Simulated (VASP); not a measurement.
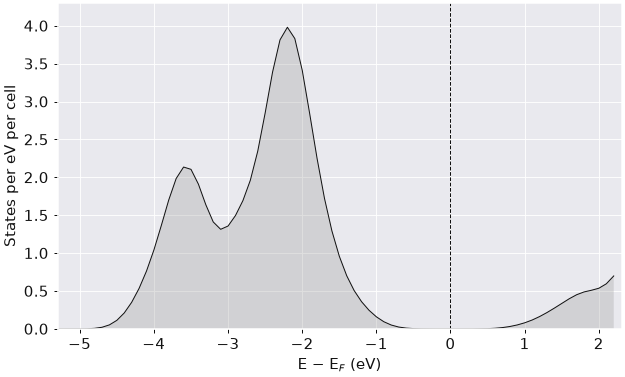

Density of states. Energies are counted from the Fermi level, put mid-gap where there is a gap. The DOS curve is built from the levels of the k mesh with Gaussians 0.55 eV wide, which also blur the band edges; ripples of that width can come from the mesh.

Structure: rocksalt CaSe, space group Fm-3m (No. 225), 2 atoms in the primitive cell; cubic a = 5.877 Å.

Method: PBE with D3(BJ) dispersion, VASP PAW PBE potentials, release 64 (Ca_sv, Se), no spin polarisation, no spin-orbit coupling, 8×8×8 k mesh, 520 eV cutoff, Gaussian smearing of 0.02 eV (VASP).

Q: Is there a gap at the Fermi level, and how wide?

A: There is a gap; over the k points computed it is 1.98 eV (indirect; the smallest direct gap on the k mesh is 2.93 eV).

Q: Where is the tallest peak of the filled states in the window?

A: Within the window shown, the tallest peak of the filled states lies 1.2 eV under the valence-band top, at about 4 states per eV and cell.

Spin-orbit coupling is left out, which matters for Se. LDA, GGA and most meta-GGA functionals understate gaps.

Time and hardware: the PBE+D3(BJ) band structure behind this (2 atoms in its input) needed 74 s of wall time on one MPI rank of AMD EPYC 7R43 (Zen 3). Command: `mpirun -np 1 vasp_std > vasp.out`. The host was shared with other jobs.
